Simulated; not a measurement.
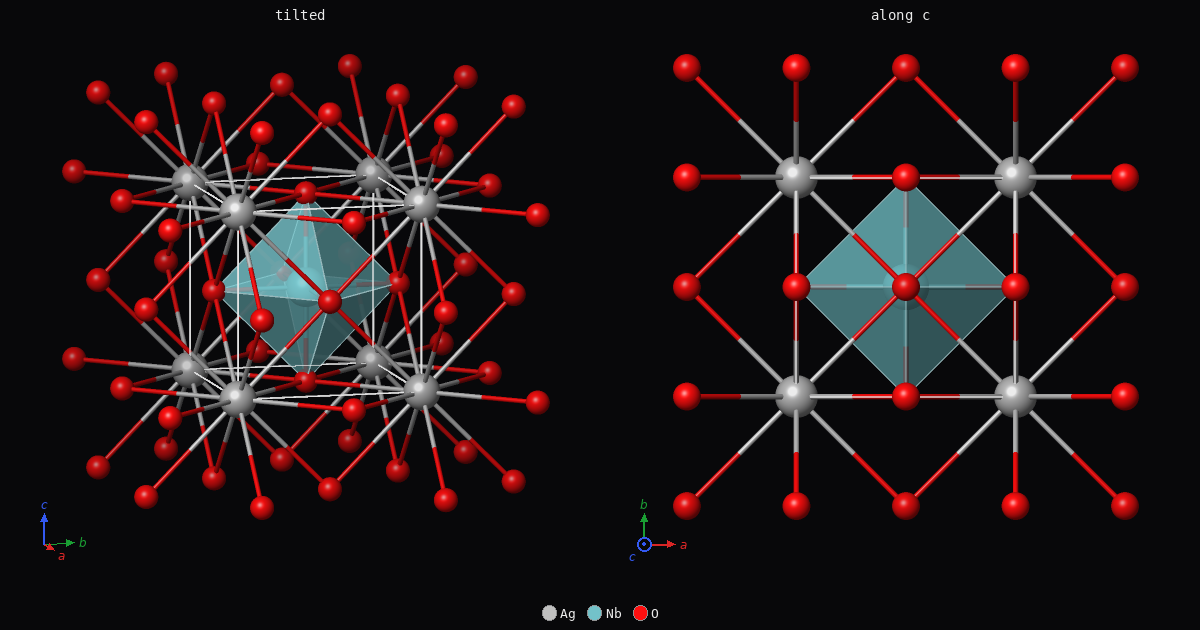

The structure above is drawn in polyhedral style and viewed slightly off an axis and along the c axis. The lines enclose the conventional unit cell; boundary atoms appear with their images. A few atoms beyond the faces are included.

NbAgO₃, cubic perovskite, space group Pm-3m (No. 221), a = 3.961 Å, b = 3.961 Å, c = 3.961 Å, α = 90.00°, β = 90.00°, γ = 90.00°. Its origin is a structure type filled with these elements by a generator (whether the compound takes this form wasn't checked). Earlier steps of the study may have refined or changed the cell and positions. The program was used for an electronic-structure calculation on it.

This one geometry was computed with an electronic-structure code (DFT, plane waves, PAW) at six levels of theory: Hartree-Fock, LDA, PBE, dielectric-dependent PBE0 (fraction 1/eps_inf of PBE), PBE0 and PBE with spin-orbit coupling. It was relaxed beforehand with r2SCAN.

Which level gives the highest pressure at this volume, and what does that say about its equilibrium volume?

Highest: PBE (4.7 GPa) and PBE with spin-orbit coupling (4.7 GPa), which points to the largest equilibrium volume. Lowest, with the smallest volume: LDA (-6.9 GPa). Levels within 0.5 GPa of each other can't be told apart.

How does the band gap change with the level of theory?

LDA: a gap of 1.37 eV, indirect; PBE with spin-orbit coupling: a gap of 1.44 eV, indirect; PBE: a gap of 1.45 eV, indirect; dielectric-dependent PBE0 (fraction 1/eps_inf of PBE): a gap of 2.45 eV, indirect; PBE0: a gap of 3.44 eV, indirect; Hartree-Fock: a gap of 10.96 eV, indirect.

Collect the results in a table.

| level | cutoff (eV) | k-mesh of the run's cell | gap (eV) | pressure (GPa) |
| --- | --- | --- | --- | --- |
| Hartree-Fock | 420 | 4×4×4 | 10.96 | -0.7 |
| LDA | 420 | 6×6×6 | 1.37 | -6.9 |
| PBE | 420 | 6×6×6 | 1.45 | 4.7 |
| dielectric-dependent PBE0 (fraction 1/eps_inf of PBE) | 420 | 4×4×4 | 2.45 | 1.2 |
| PBE0 | 420 | 4×4×4 | 3.44 | -1.9 |
| PBE with spin-orbit coupling | 420 | 6×6×6 | 1.44 | 4.7 |

Gaps are taken on the k-mesh, the band path or extra points of each run.

Run times: 6 timed runs behind this (inputs of 5 atoms) took 1.1 to 79 s of wall time each (median 36 s), on 2 threads of AMD EPYC 7R13 (Zen 3), plus one NVIDIA H100 GPU for 4 of the runs. Among them: LDA single point, 1.1 s on 2 threads; PBE band structure, 1.9 s on 2 threads; PBE0 single point, 59 s on one NVIDIA H100 GPU, with 2 threads. The times give a sense of scale, and aren't a controlled comparison. The hosts were shared with other jobs. The program was a development build.
